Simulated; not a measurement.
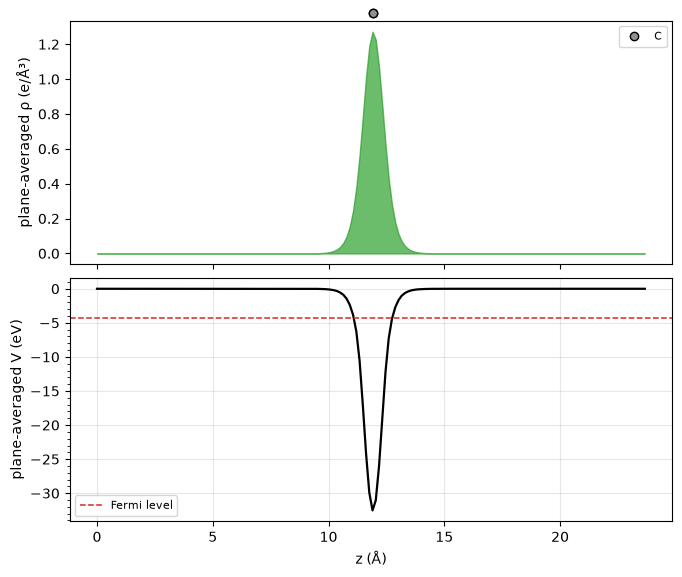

C. Plane average of the electrostatic potential energy of an electron and of the valence electron density across the slab. Circles mark the heights of the atoms.

Computed with DFT PBEsol, scalar-relativistic, plane waves, PAW.

### How far above the Fermi level of the calculation is the vacuum level?

4.3 eV.

### How thick is the slab, and how wide the vacuum?

The outermost nuclei are 0.0 Å apart, in 1 atomic plane; the rest of the cell's height, 23.8 Å, is vacuum.

Run time: the PBEsol relaxation behind this (2 atoms in its input) took 8.4 s of wall time on 4 threads of AMD EPYC 7R43 (Zen 3), with a peak memory of 0.58 GiB. The host was shared, so the time is rough. The program was a development build.
